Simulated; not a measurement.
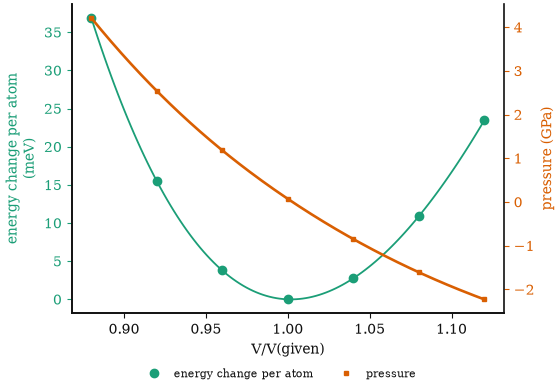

The plot gives the computed energy change per atom and pressure against V/V(given) for Mg, space group Pm-3m (No. 221).

Cell as given: a = 2.958 Å, b = 2.958 Å, c = 2.958 Å, α = 90.00°, β = 90.00°, γ = 90.00°; 1 atom.

Computed with an electronic-structure code: plane-wave DFT, scalar-relativistic PAW made under PBE with cores redone for the functional, no dispersion; the given relaxed cell is scaled uniformly, energy at zero smearing counts from the unscaled cell, pressure at the given Fermi-Dirac smearing is positive in compression. Level: LDA, no spin polarisation.

```tsv
setting	value
wave cutoff	420 eV
smearing width	0.1 eV
k mesh	12×12×12
```

V(given) is 25.88 Å³/atom.

> What equilibrium volume and bulk modulus follow from the curve?

A third-order Birch–Murnaghan fit gives V0 = 25.93 Å³/atom, B0 = 25 GPa and B′ = 3.9.

> How does the pressure vary with V/V(given)?

It falls from 4.21 GPa at V/V(given) 0.88 to −2.23 GPa at 1.12, and changes sign near 1.00.

Time and hardware: 7 timed runs behind this took 0.53 to 0.82 s of wall time each (median 0.56 s), on 2 threads (processor not recorded). The program was a development build.
